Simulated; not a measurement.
# What a change does: band-structure calculation on AlN

System: AlN (Fm-3m, 2 atoms in the cell).
Method of the first run: DFT, PBE, plane waves, PAW, no spin polarisation.

The structure was built on a prototype by a generator. The geometry comes from this level: r2SCAN (a point of a series of strains). Text and figures count atoms from 1; the logs count them from 0 in places.

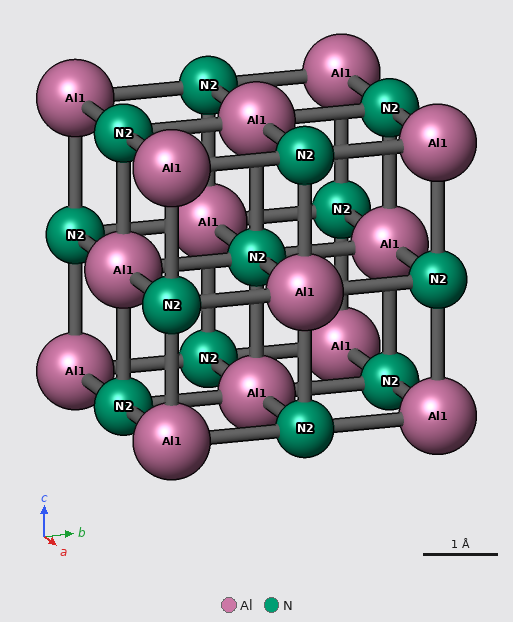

**Figure 1.** The input geometry (ball-and-stick view of the cell 4 times as large as that of the calculation, set on its symmetry axes, seen slightly off an axis; atoms are numbered from 1 in the order of the input). Near neighbours in the crystal (not all of them lie inside the picture): Al has 6 N at 1.92 Å; N has 6 Al at 1.92 Å.

Input, the first run:
```yaml
crystal:
  lattice:
    - [0.0, 1.9205495521, 1.9205495521]
    - [1.9205495521, 0.0, 1.9205495521]
    - [1.9205495521, 1.9205495521, 0.0]
  atoms:
    - { symbol: Al, position: [0.0, 0.0, 0.0] }
    - { symbol: "N", position: [0.5, 0.5, 0.5] }
kpoints:
  mp_grid: { grid: [10, 10, 10] }
  band_path:
    path:
      - [0.0, 0.0, 0.0]
      - [0.5, 0.0, 0.5]
      - [0.625, 0.25, 0.625]
      - [0.375, 0.375, 0.75]
      - [0.5, 0.5, 0.5]
      - [0.5, 0.25, 0.75]
    npoints: 1
hamiltonian:
  xc: pbe
scf:
  occupations: { method: fermi_dirac, width: 0.02 }
  n_extra_bands: 4
output:
  forces: true
  stress: true
  eigenvalues: true
```

Hardware: 4 threads of an Arm (aarch64) CPU, shared host.

Output, shortened to warnings, some set-up lines, iterations and results (the first run):
```
Basis set: ecut = 420 eV, 283 PW (Γ), exchange–correlation on 40×40×40 points (8 copies of the dense FFT grid, shifted against one another)
Symmetry: 48 space group operations
k-points: 47 of 1000
Initial density: superposition of atomic densities (neutral atoms: chi_scale 0, normalization atom), corrected by the library's trained network
[...]
SCF iter   1: F=—  HF=-923.467614 eV  |F-HF|=—  |Δ(HF+E_count)|=         —  Δρ=5.24e-3  dr2=3.47e-3  ethr=1.77e-3  ⟨swp⟩=5.0  Hψ=2710  notcnv=0
SCF iter   2: F=—  HF=-923.466657 eV  |F-HF|=—  |Δ(HF+E_count)|=   9.57e-4  Δρ=1.71e-3  dr2=1.67e-4  ethr=4.34e-5  ⟨swp⟩=3.0  Hψ=1097  notcnv=0
SCF iter   3: F=—  HF=-923.466665 eV  |F-HF|=—  |Δ(HF+E_count)|=   8.32e-6  Δρ=6.81e-4  dr2=1.96e-5  ethr=2.08e-6  ⟨swp⟩=2.4  Hψ=532  notcnv=0
SCF iter   4: F=—  HF=-923.466726 eV  |F-HF|=—  |Δ(HF+E_count)|=   6.12e-5  Δρ=5.44e-5  dr2=1.20e-7  ethr=2.45e-7  ⟨swp⟩=2.0  Hψ=564  notcnv=0
SCF iter   5: F=-923.466727 eV  HF=-923.466727 eV  |F-HF|=6.61e-10  |Δ(HF+E_count)|=   1.94e-7  Δρ=3.26e-6  dr2=3.62e-10  ethr=1.51e-9  ⟨swp⟩=2.4  Hψ=584  notcnv=0
SCF iter   6: F=-923.466727 eV  HF=-923.466727 eV  |F-HF|=9.09e-13  |Δ(HF+E_count)|=  7.55e-10  Δρ=1.22e-7  dr2=6.02e-13  ethr=4.52e-12  ⟨swp⟩=1.5  Hψ=1449  notcnv=0
SCF 1 converged in 6 iterations: F = -923.466727 eV  dr2 = 6.02e-13
NSCF: frozen V_eff on 6 k-points
SCF converged after 6 iterations
Free energy (F): -923.466727 eV
Harris-Foulkes:  -923.466727 eV  (|F-HF|=9.09e-13)
Internal energy: -923.466727 eV  (E = F + TS)
E sigma→0 (E₀):  -923.466727 eV
Fermi energy:    16.071677 eV
--- Per-component energies (eV) ---
  E_band       = 52.767657
  E_kinetic    = 171.528451
  E_local      = -154.057656  (includes V_loc(G=0)·N_el)
  E_nonlocal   = 55.809956
  E_hartree    = 58.334417
  E_xc         = -105.557790
  E_vxc        = -112.970828  (∫ρ·V_xc dr)
  E_paw        = -596.051655  (= ΣΔE_a)
  E_vpaw       = -24.211211  (= ΣTr[D̂ρ^β])
  E_aug_tail   = 0.000105  (compensation charges beyond the density's cutoff)
  E_ewald      = -353.472554
  E_smearing   = -0.000000  (= −TS)
  E_closure    = 0.000000  (closes the sum)
  Σ components = -923.466727   (vs F -923.466727, Δ=0.00e0)
--- Forces (eV/Å), atoms counted from 1 ---
  atom   1  Al    -0.00000000     0.00000000     0.00000000
  atom   2  N      0.00000000    -0.00000000     0.00000000
  max |Σ_I F_I| component: 7.69e-30 eV/Å
--- Stress (GPa, compression-positive) ---
       61.744047       0.000000       0.000000
       -0.000000      61.744047      -0.000000
        0.000000      -0.000000      61.744047
  P = ⅓ Tr σ = 61.7440 GPa (617.440 kbar)
```

The input of the second run differs as follows (lines with − go, lines with + come):
```diff
-  xc: pbe
+  xc: r2scan
-  occupations: { method: fermi_dirac, width: 0.02 }
+  occupations: { method: fixed }
```

How does the second run compare with the first run?

The total energies belong to different methods, so their difference says nothing on which is more stable or more accurate. The gap on the mesh goes from 4.98 to 5.72 eV. The pressure goes from 61.74 to 55.28 GPa. The functional changes from PBE to r2SCAN. The SCF takes 7 iterations against 6. The default cutoff goes from 420 to 500 eV with the change. The plane waves at Γ go from 283 to 339.

Output, shortened to warnings, some set-up lines, iterations and results (the second run):
```
Basis set: ecut = 500 eV, 339 PW (Γ), exchange–correlation on 80×80×80 points (64 copies of the dense FFT grid, shifted against one another)
Symmetry: 48 space group operations
k-points: 47 of 1000
Initial density: superposition of atomic densities (neutral atoms: chi_scale 0, normalization atom), corrected by the library's trained network
[...]
SCF iter   1: F=—  HF=-927.643021 eV  |F-HF|=—  |Δ(HF+E_count)|=         —  Δρ=5.52e-3  dr2=2.42e-3  dr2_τ=2.47e-1  ethr=1.77e-3  ⟨swp⟩=4.3  Hψ=2261  notcnv=0  defer=77
SCF iter   2: F=—  HF=-927.798772 eV  |F-HF|=—  |Δ(HF+E_count)|=   1.56e-1  Δρ=5.60e-3  dr2=3.00e-3  dr2_τ=8.78e-5  ethr=3.02e-5  ⟨swp⟩=3.2  Hψ=1138  notcnv=0  defer=89
SCF iter   3: F=—  HF=-927.799019 eV  |F-HF|=—  |Δ(HF+E_count)|=   2.47e-4  Δρ=2.73e-3  dr2=4.89e-4  dr2_τ=8.89e-5  ethr=3.02e-5  ⟨swp⟩=2.6  Hψ=673  notcnv=0  defer=89
SCF iter   4: F=—  HF=-927.798911 eV  |F-HF|=—  |Δ(HF+E_count)|=   1.07e-4  Δρ=8.31e-4  dr2=8.51e-5  dr2_τ=3.18e-6  ethr=6.12e-6  ⟨swp⟩=3.1  Hψ=662  notcnv=0  defer=89
SCF iter   5: F=—  HF=-927.798924 eV  |F-HF|=—  |Δ(HF+E_count)|=   1.23e-5  Δρ=2.00e-4  dr2=5.03e-6  dr2_τ=2.97e-7  ethr=1.06e-6  ⟨swp⟩=2.5  Hψ=557  notcnv=0  defer=54
SCF iter   6: F=—  HF=-927.798924 eV  |F-HF|=—  |Δ(HF+E_count)|=   3.80e-7  Δρ=5.93e-5  dr2=4.29e-7  dr2_τ=2.04e-8  ethr=6.29e-8  ⟨swp⟩=2.2  Hψ=548  notcnv=0  defer=73
SCF iter   7: F=-927.798924 eV  HF=-927.798924 eV  |F-HF|=7.83e-9  |Δ(HF+E_count)|=   6.09e-8  Δρ=2.03e-5  dr2=5.21e-8  dr2_τ=2.65e-9  ethr=1.25e-9  ⟨swp⟩=7.0  Hψ=2212  …
SCF 1 converged in 7 iterations: F = -927.798924 eV  dr2 = 5.21e-8
NSCF: frozen V_eff on 6 k-points
SCF converged after 7 iterations
Free energy (F): -927.798924 eV
Harris-Foulkes:  -927.798924 eV  (|F-HF|=7.83e-9)
Internal energy: -927.798924 eV  (E = F + TS)
E sigma→0 (E₀):  -927.798924 eV
Fermi energy:    13.370306 eV
--- Per-component energies (eV) ---
  E_band       = 48.724582
  E_kinetic    = 172.744203
  E_local      = -155.011047  (includes V_loc(G=0)·N_el)
  E_nonlocal   = 54.684174
  E_hartree    = 59.381939
  E_xc         = -102.665521
  E_vxc        = -124.415236  (∫ρ·V_xc dr)
  E_paw        = -603.370463  (= ΣΔE_a)
  E_vpaw       = -24.578122  (= ΣTr[D̂ρ^β])
  E_aug_tail   = 0.000017  (compensation charges beyond the density's cutoff)
  E_vtau       = 6.533538  (kinetic-family band-sum trace: ∫τ·v_τ [+ j·A + Jᵃ·Aᵃ] dr)
  E_ewald      = -353.472554
  E_core_change = -0.089673  (= ΣΔE_core)
  E_smearing   = -0.000000  (= −TS)
  E_closure    = 0.000000  (closes the sum)
  Σ components = -927.798924   (vs F -927.798924, Δ=0.00e0)
--- Forces (eV/Å), atoms counted from 1 ---
  atom   1  Al    -0.00000000     0.00000000    -0.00000000
  atom   2  N      0.00000000    -0.00000000     0.00000000
  max |Σ_I F_I| component: 8.25e-30 eV/Å
--- Stress (GPa, compression-positive) ---
       55.280009       0.000000       0.000000
       -0.000000      55.280009      -0.000000
        0.000000       0.000000      55.280009
  P = ⅓ Tr σ = 55.2800 GPa (552.800 kbar)
```

The two runs side by side:

| quantity | the first run | the second run |
| --- | --- | --- |
| outcome | converged | converged |
| free energy per atom (eV) | −461.7334 | −463.8995 |
| gap on the mesh (eV) | 4.98 | 5.72 |
| pressure (GPa) | 61.74 | 55.28 |
| largest force (eV/Å) | 0.000 | 0.000 |
| SCF iterations | 6 | 7 |
| irreducible k-points | 47 | 47 |
| plane waves at Γ | 283 | 339 |

For the first run: The cell is under a pressure of 62 GPa at this level, so it is not at its volume of zero pressure. For the second run: The cell is under a pressure of 55 GPa at this level, so it is not at its volume of zero pressure.

Wall time of the runs with 2 atoms in the input: PBE single point, 0.33 s; r2SCAN single point, 0.58 s. They ran on 4 threads (processor not recorded). The times give a sense of scale, and aren't a controlled comparison. The program was a development build.
